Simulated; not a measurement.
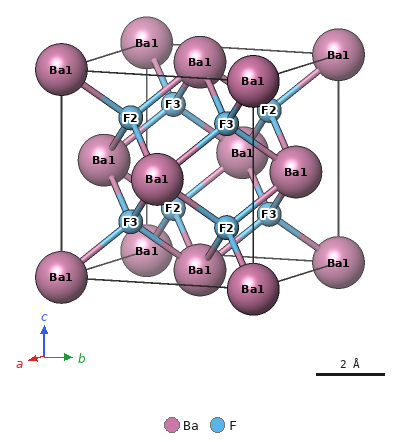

Fig. 1: The input geometry (ball-and-stick view of the cell 4 times as large as that of the calculation, set on its symmetry axes, seen slightly off an axis; atoms are numbered from 1 in the order of the input). An atom can appear more than once, as a periodic image. Near neighbours in the periodic cell (some may lie outside the picture): Ba has 8 F at 2.68 Å; F has 4 Ba at 2.68 Å.

# Run report: BaF2, single-point calculation

The run: single-point calculation of BaF2 (Fm-3m, 3 atoms in the cell). Method and program: DFT, PBE, plane waves, PAW, spin-orbit coupling.

The structure was built on a prototype by a generator; it need not be a known phase. Figures and captions count atoms from 1; the log counts them from 0 in places.

## Log
```
Warning: output.forces, output.stress, relax.cell or npt_langevin: where a Kohn–Sham band that disperses or a degenerate level is filled in part under the method tetrahedron, the forces or the stress that this run publishes need not agree with its energy (scf.occupations.method in the input reference, under Limitations); prefer a smearing scheme for the forces or the stress
scf.n_extra_bands = 32 over 24 filled bands (N_el = 24.0): the run solves 56 bands
Engine: dft, aarch64-unknown-linux-gnu
Pseudopotentials: kind: paw_fr
Pseudopotential: Ba, paw_fr, valence charge 10, recommended cutoff 420 eV (normal), Ba.paw#standard-fr
Pseudopotential: F, paw_fr, valence charge 7, recommended cutoff 420 eV (normal), F.paw#standard-fr
Functional definition: PBE
  parameter kappa = 0.804
  parameter beta = 0.06672455060314922
  exchange = pbe_x(kappa = kappa, mu = beta*pi^2/3)
  correlation = pbe_c(beta = beta)
non-collinear run that drives no moment, with spin-orbit: no starting moment large enough to seed its density (crystal.atoms[].spin), no starting occupations that ask for one, no magnetisation constraint and no magnetic field, so the semilocal B_xc is pinned to zero
Crystal: 3 atoms, lattice volume = 59.585 Å³
Basis set: ecut = 420 eV, 1211 PW (Γ), exchange–correlation on 60×60×60 points (8 copies of the dense FFT grid, shifted against one another)
Bands: 56, of which v1, the nominal top of the filled ones, is band 24 counted from 1 (23 counted from 0)
Symmetry: 48 space group operations + 48 with time reversal
Magnetic group: BNS 225.117 (UNI 1619), of the structure as read, at distance tolerance 3.9e-5 Å
k-points: 29 of 512
Projection manifold: j_resolved (fully-relativistic pseudo-atomic orbitals)
Non-local potential: Ba, projectors of the file, l = 0: 3, l = 1: 4, l = 2: 4, l = 3: 4
Non-local potential: F, projectors of the file, l = 0: 2, l = 1: 4, l = 2: 2
PAW form: soft (Blöchl's): semilocal exchange-correlation on the pseudo side does not see the compensation charge
PAW one-centre angular grid: Ba, 194 points (default); XC on 64 Gauss nodes
PAW one-centre angular grid: F, 110 points (default); XC on 64 Gauss nodes
Initial density: superposition of atomic densities (chi_scale 0.1, normalization cell, long waves kept (reshape's long-wave potential 0.00 eV rms))
Initial wavefunctions: pseudopotential atomic-orbital guess
Functional: x = pbe(κ = 0.804, μ = 0.2195149727645171), c = pbe(β = 0.06672455060314922)
SCF iter   1: F=—  HF=-7579.994642 eV  |F-HF|=—  |Δ(HF+E_count)|=         —  Δρ=1.41e-1  dr2=1.07e1  dr2_m=0.00e0 (ungated)  ethr=3.10e-3  |M|=0.00e0 ∫|m|=0.00e0 μB  |m|>n=0.0e0 m-floor=0.0e0 τ_xc=0.0e0  β_m=0.30  ⟨swp⟩=8.1  Hψ=5447  notcnv=0  defer=214
preconditioner: auto → none  [insulator: Δε(μ)=4.368 eV  Ē_g=16.112 eV  n_scr=14 (ndim 8)  ℏωp=22.6 eV  f_vac=0.000  ε∞_Penn≈3.0]
SCF iter   2: F=—  HF=-7577.280999 eV  |F-HF|=—  |Δ(HF+E_count)|=    2.71e0  Δρ=2.96e-2  dr2=6.68e-1  dr2_m=0.00e0 (ungated)  ethr=3.10e-3  |M|=0.00e0 ∫|m|=0.00e0 μB  |m|>n=0.0e0 m-floor=0.0e0 τ_xc=0.0e0  β_m=0.30  ⟨swp⟩=3.0  Hψ=1481  notcnv=0  defer=722
SCF iter   3: F=—  HF=-7577.159417 eV  |F-HF|=—  |Δ(HF+E_count)|=   1.22e-1  Δρ=1.47e-2  dr2=2.22e-1  dr2_m=0.00e0 (ungated)  ethr=2.78e-3  |M|=0.00e0 ∫|m|=0.00e0 μB  |m|>n=0.0e0 m-floor=0.0e0 τ_xc=0.0e0  β_m=0.50  ⟨swp⟩=3.0  Hψ=814  notcnv=0  defer=722
SCF iter   4: F=—  HF=-7577.164545 eV  |F-HF|=—  |Δ(HF+E_count)|=   5.13e-3  Δρ=3.41e-3  dr2=5.14e-3  dr2_m=0.00e0 (ungated)  ethr=9.24e-4  |M|=0.00e0 ∫|m|=0.00e0 μB  |m|>n=0.0e0 m-floor=0.0e0 τ_xc=0.0e0  β_m=0.66  ⟨swp⟩=2.9  Hψ=931  notcnv=0  defer=722
SCF iter   5: F=—  HF=-7577.169981 eV  |F-HF|=—  |Δ(HF+E_count)|=   5.44e-3  Δρ=8.78e-4  dr2=4.73e-4  dr2_m=0.00e0 (ungated)  ethr=2.14e-5  |M|=0.00e0 ∫|m|=0.00e0 μB  |m|>n=0.0e0 m-floor=0.0e0 τ_xc=0.0e0  β_m=0.65  ⟨swp⟩=3.5  Hψ=1380  notcnv=0  defer=722
SCF iter   6: F=—  HF=-7577.169859 eV  |F-HF|=—  |Δ(HF+E_count)|=   1.22e-4  Δρ=1.24e-4  dr2=1.24e-5  dr2_m=0.00e0 (ungated)  ethr=1.97e-6  |M|=0.00e0 ∫|m|=0.00e0 μB  |m|>n=0.0e0 m-floor=0.0e0 τ_xc=0.0e0  β_m=0.82  ⟨swp⟩=2.7  Hψ=781  notcnv=0  defer=722
SCF iter   7: F=—  HF=-7577.169858 eV  |F-HF|=—  |Δ(HF+E_count)|=   1.36e-6  Δρ=4.37e-5  dr2=1.49e-6  dr2_m=0.00e0 (ungated)  ethr=5.15e-8  |M|=0.00e0 ∫|m|=0.00e0 μB  |m|>n=0.0e0 m-floor=0.0e0 τ_xc=0.0e0  β_m=0.73  ⟨swp⟩=3.2  Hψ=889  notcnv=0  defer=722
SCF iter   8: F=—  HF=-7577.169857 eV  |F-HF|=—  |Δ(HF+E_count)|=   4.22e-7  Δρ=1.27e-5  dr2=1.28e-7  dr2_m=0.00e0 (ungated)  ethr=6.20e-9  |M|=0.00e0 ∫|m|=0.00e0 μB  |m|>n=0.0e0 m-floor=0.0e0 τ_xc=0.0e0  β_m=0.86  ⟨swp⟩=2.4  Hψ=736  notcnv=0  defer=722
SCF iter   9: F=-7577.169857 eV  HF=-7577.169857 eV  |F-HF|=1.93e-9  |Δ(HF+E_count)|=   4.15e-8  Δρ=1.85e-6  dr2=2.16e-9  dr2_m=0.00e0 (ungated)  ethr=4.17e-10  |M|=0.00e0 ∫|m|=0.00e0 μB  |m|>n=0.0e0 m-floor=0.0e0 τ_xc=0.0e0  ⟨swp⟩=12.8  Hψ=5762  notcnv=0
SCF 1 converged in 9 iterations: F = -7577.169857 eV  dr2 = 2.16e-9
  greatest PAW one-centre occupation: 0.955 electrons in one spin orbital (limit 2), on the Ba atom at site 0 (counted from 0), in its partial waves of l = 0
SCF converged after 9 iterations
Stability not checked: this state was not tested for a lower state beside it, because cold or Methfessel-Paxton smearing, or corrected tetrahedra, fill the levels in a way that the test cannot read (fill_not_monotonic; see scf.lower_state_search)
Magnetization: |M| = 0.0000 μB,  M = (+0.0000, +0.0000, +0.0000) μB
Absolute magnetization: 0.0000 μB (∫|m|)
  site 0: m = (+0.0000, +0.0000, +0.0000) μB, |m| = 0.0000 μB  (R = 1.11 Å)
  site 1: m = (+0.0000, +0.0000, +0.0000) μB, |m| = 0.0000 μB  (R = 1.11 Å)
  site 2: m = (+0.0000, +0.0000, +0.0000) μB, |m| = 0.0000 μB  (R = 1.11 Å)
Free energy (F): -7577.169857 eV
Harris-Foulkes:  -7577.169857 eV  (|F-HF|=1.93e-9)
Internal energy: -7577.169857 eV  (E = F + TS)
E sigma→0 (E₀):  -7577.169857 eV
Fermi energy:    3.142970 eV
--- Per-component energies (eV) ---
  E_band       = -101.898563
  E_kinetic    = 583.891973
  E_local      = -1550.406188  (includes V_loc(G=0)·N_el)
  E_nonlocal   = 203.495440
  E_hartree    = 586.065226
  E_xc         = -330.104472
  E_vxc        = -343.161430  (∫ρ·V_xc dr)
  E_paw        = -5631.174294  (= ΣΔE_a)
  E_vpaw       = -167.854644  (= ΣTr[D̂ρ^β])
  E_aug_tail   = 0.004137  (compensation charges beyond the density's cutoff)
  E_ewald      = -1438.941679
  E_smearing   = -0.000000  (= −TS)
  E_closure    = -0.000000  (closes the sum)
  Σ components = -7577.169857   (vs F -7577.169857, Δ=0.00e0)
--- Forces (eV/Å), atoms counted from 1 ---
  atom   1  Ba    -0.00000000     0.00000000    -0.00000000
  atom   2  F      0.00000000     0.00000000    -0.00000000
  atom   3  F      0.00000000    -0.00000000    -0.00000000
  max |Σ_I F_I| component: 1.85e-17 eV/Å
--- Stress (GPa, compression-positive) ---
        1.265970      -0.000000      -0.000000
        0.000000       1.265970      -0.000000
        0.000000       0.000000       1.265970
  P = ⅓ Tr σ = 1.2660 GPa (12.660 kbar)
--- Band table (eV; the first three rows and the last of 29) ---
  k-point 0: bands = ["-19.8190", "-19.8190", "-15.8045", "-15.8045", "-15.7340", "-15.7340", "-6.0976", "-6.0976", "-4.0611", "-4.0611", "-4.0611", "-4.0611", "1.6235", "1.6235", "1.6653", "1.6653", "1.6653", "1.6653", "2.9465", "2.9465", "3.0757", "3.0757", "3.0757", "3.0757", "9.9601", "9.9601", "12.4026", "12.4026", "12.4026", "12.4026", "14.5677", "14.5677", "14.5677", "14.5677", "14.6551", "14.6551", "15.6939", "15.6939", "15.6939", "15.6939", "15.7351", "15.7351", "16.3031", "16.3031", "16.4449", "16.4449", "16.4449", "16.4449", "16.4857", "16.4857", "19.9842", "19.9842", "20.1992", "20.1992", "20.1992", "20.1992"]
  k-point 1: bands = ["-19.7887", "-19.7887", "-15.8191", "-15.8191", "-15.7722", "-15.7722", "-6.1140", "-6.1140", "-4.0963", "-4.0963", "-4.0900", "-4.0900", "1.6997", "1.6997", "1.7331", "1.7331", "1.8144", "1.8144", "2.8866", "2.8866", "3.0086", "3.0086", "3.0591", "3.0591", "10.3105", "10.3105", "12.3842", "12.3842", "12.3846", "12.3846", "14.3832", "14.3832", "14.5792", "14.5792", "14.6416", "14.6416", "15.5374", "15.5374", "15.8076", "15.8076", "15.8408", "15.8408", "16.3018", "16.3018", "16.3881", "16.3881", "16.4306", "16.4306", "16.5018", "16.5018", "19.4942", "19.4942", "20.2795", "20.2795", "20.4314", "20.4314"]
  k-point 2: bands = ["-19.7127", "-19.7127", "-15.8906", "-15.8906", "-15.8313", "-15.8313", "-6.1516", "-6.1516", "-4.1742", "-4.1742", "-4.1575", "-4.1575", "1.8491", "1.8491", "1.8858", "1.8858", "2.2016", "2.2016", "2.7031", "2.7031", "2.9328", "2.9328", "3.0310", "3.0310", "11.1110", "11.1110", "12.3639", "12.3639", "12.3668", "12.3668", "13.9255", "13.9255", "14.6242", "14.6242", "14.6737", "14.6737", "15.2498", "15.2498", "15.9992", "15.9992", "16.0038", "16.0038", "16.2415", "16.2415", "16.2432", "16.2432", "16.4299", "16.4299", "16.5511", "16.5511", "18.6216", "18.6216", "20.9278", "20.9278", "21.1333", "21.1333"]
  k-point 28: bands = ["-19.5187", "-19.5187", "-16.0245", "-16.0245", "-16.0188", "-16.0188", "-6.2438", "-6.2438", "-4.4238", "-4.4238", "-4.2134", "-4.2134", "1.9170", "1.9170", "2.5050", "2.5050", "2.7562", "2.7562", "2.8285", "2.8285", "2.8354", "2.8354", "2.9182", "2.9182", "10.7083", "10.7083", "12.9371", "12.9371", "13.0802", "13.0802", "13.1227", "13.1227", "15.1941", "15.1941", "15.5805", "15.5805", "15.6280", "15.6280", "16.0578", "16.0578", "16.0844", "16.0844", "16.1701", "16.1701", "16.2706", "16.2706", "16.6058", "16.6058", "18.2051", "18.2051", "18.6063", "18.6063", "18.7933", "18.7933", "18.8912", "18.8912"]
```

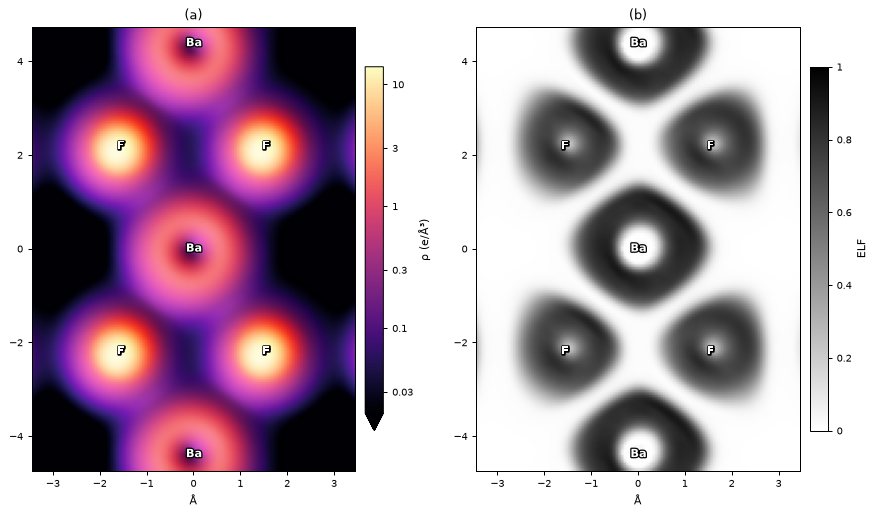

Fig. 2: (a) valence electron density; (b) electron localisation function on the (011) plane of the conventional cell. Ba–F (2.68 Å): ρ at the midpoint is about 0.24 e/Å³, with its minimum of 0.2 e/Å³ about 1.5 Å from Ba; the ELF is about 0.15 at the midpoint, which marks ionic bonding with no shared pair. Away from the nuclei the density in this plane falls to 0.003 e/Å³ at its lowest. The strong features right at Ba lie inside the PAW spheres (semicore, d or f shells) and say nothing about bonding. In a PAW calculation such maps are meaningful between the atoms, not at the nuclei.

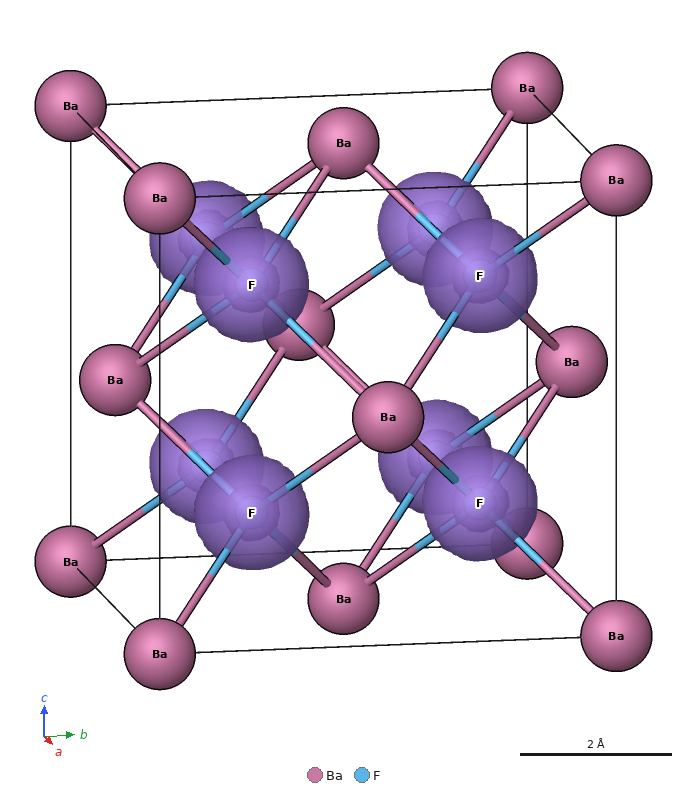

Fig. 3: Isosurface of the electron localisation function at 0.75 (purple), seen slightly off an axis. Only the valence region is drawn (cores and ρ < 0.01 e/Å³ removed). Sticks mark near contacts. The outline is the cell set on symmetry axes. Along the contacts the grid gives the following. Ba–F (2.68 Å): the ELF is about 0.15 at the midpoint, which marks a largely ionic contact.

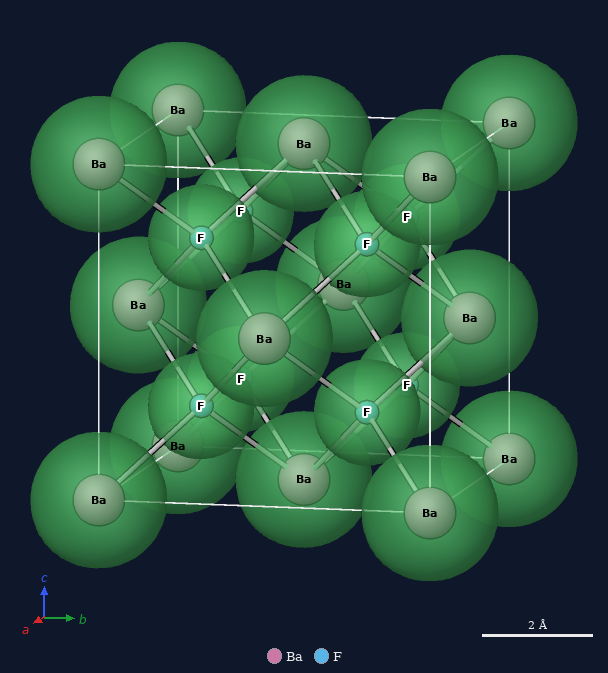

Fig. 4: Isosurface of the valence charge density (pseudo) at 0.3 e/Å³ (green), seen slightly off an axis. Sticks mark near contacts. The outline is the cell set on symmetry axes. At this value the density breaks into separate islands; it holds about 85 % of the electrons treated as valence (semicore included). It is pinched off along the Ba–F (2.68 Å) contacts. On the grid the lowest density along these lines, outside the cores, is 0.2 e/Å³ (Ba–F, 2.68 Å).

The run was set up as follows.

## Input file
```yaml
crystal:
  lattice:
    - [0.0, 3.1000485598, 3.1000485598]
    - [3.1000485598, 0.0, 3.1000485598]
    - [3.1000485598, 3.1000485598, 0.0]
  atoms:
    - { symbol: Ba, position: [0.0, 0.0, 0.0] }
    - { symbol: F, position: [0.25, 0.25, 0.25] }
    - { symbol: F, position: [0.75, 0.75, 0.75] }
basis:
  ecutwfc: 420
  ecutrho_ratio: 4
kpoints:
  mp_grid: { grid: [8, 8, 8] }
hamiltonian:
  xc: pbe
scf:
  occupations: { method: tetrahedron }
  n_extra_bands: 32
output:
  forces: true
  stress: true
  write_density: true
  write_potential: true
  elf: true
  volumetric_format: npy
magnetization:
  noncollinear: true
  spin_orbit: true
```

Run as:
```bash
dft run input.yaml --threads 4 --pin off --max-ram 9216MiB --backend cpu --events-out ev --progress --plain --runs-dir out
```

## Results in brief

| quantity | value |
| --- | --- |
| outcome | converged |
| space group (tolerance 0.01 Å) | Fm-3m (225) |
| electrons treated | 24 |
| free energy | −7577.1699 eV |
| Fermi energy | 3.143 eV |
| gap on the k-point mesh | 6.82 eV |
| net moment of the cell | 0.00 μB |
| integrated absolute moment | 0.00 μB |
| pressure | 1.27 GPa |
| largest force (length of the vector) | under 0.001 eV/Å |
| hardware | 4 threads of Arm Neoverse V2, 24 GiB of memory available, shared host |
| wall time | 3.6 s (CPU time 13 s) |
| peak memory | 0.58 GiB |

## Remarks

Settings noted for this run: hamiltonian.xc = "pbe", scf.occupations.width = null, scf.occupations.method = "tetrahedron", scf.n_extra_bands = 32.
